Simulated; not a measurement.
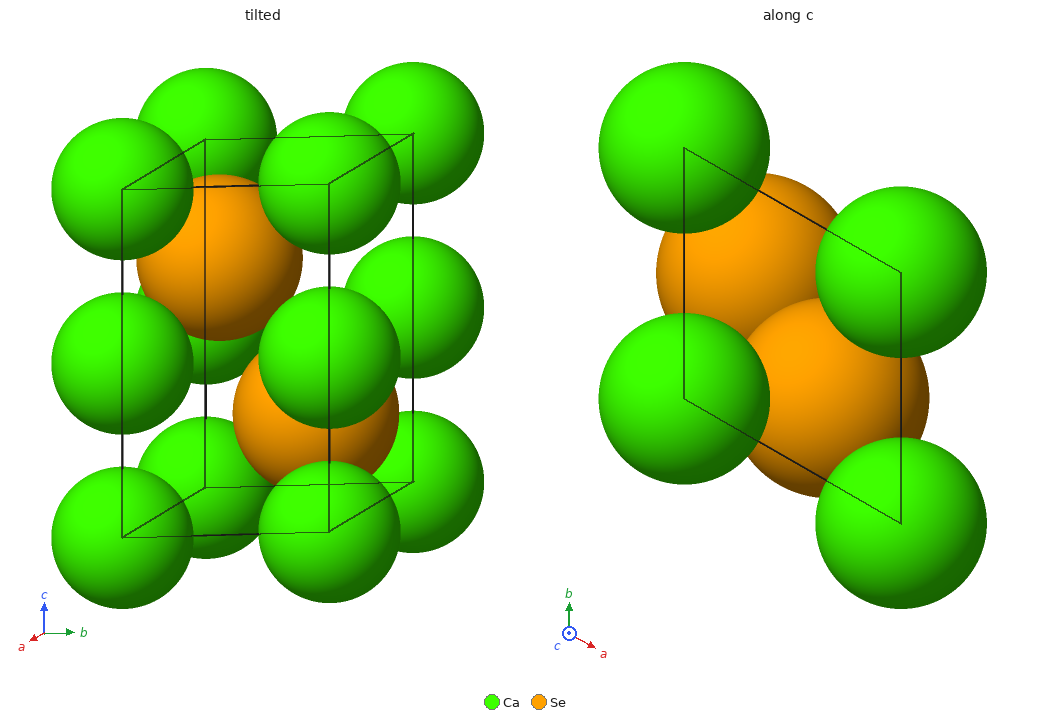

Structure drawing (space-filling), viewed slightly off an axis and along the c axis. The unit cell is drawn as a box.

CaSe, a = 4.108 Å, b = 4.126 Å, c = 7.163 Å, α = 90.00°, β = 90.00°, γ = 119.86°. Strictly the space group is Cmcm (No. 63, within 0.01 Å). It is a distorted form of a primitive hexagonal structure, space group P6_3/mmc (No. 194) within 0.25 Å: nickel arsenide (NiAs) type. Origin of the cell: a structure type filled with these elements by a generator (whether the compound takes this form wasn't checked). The cell was then strained or its atoms displaced on purpose. It was run through an electronic-structure code as a DFT input.

This one geometry was computed with an electronic-structure code (DFT, plane waves, PAW) at three levels of theory: HSE06, PBE and r2SCAN. It was relaxed with r2SCAN and then strained.

**How does the band gap change with the level of theory?**

PBE: a gap of 2.17 eV, indirect; r2SCAN: a gap of 2.65 eV, indirect; HSE06: a gap of 3.17 eV, indirect.

**Collect the results in a table.**

| level | cutoff (eV) | k-mesh of the run's cell | gap (eV) | pressure (GPa) |
| --- | --- | --- | --- | --- |
| HSE06 | 420 | 6×6×4 | 3.17 | 0.5 |
| PBE | 420 | 12×12×4 | 2.17 | 0.9 |
| r2SCAN | 500 | 12×12×4 | 2.65 | 0.3 |

Gaps are taken on the k-mesh, the band path or extra points of each run.

Wall times with 4 atoms in the input: PBE single point, 8 s; r2SCAN single point, 19 s; HSE06 single point, 2.1 min. They ran on 4 threads (processor not recorded). Launch command: `dft run input.yaml --threads 4 --pin off --max-ram 3686MiB --backend cpu --events-out ev --progress --plain --runs-dir out`. Each time covers all that its run computed. The program was a development build.
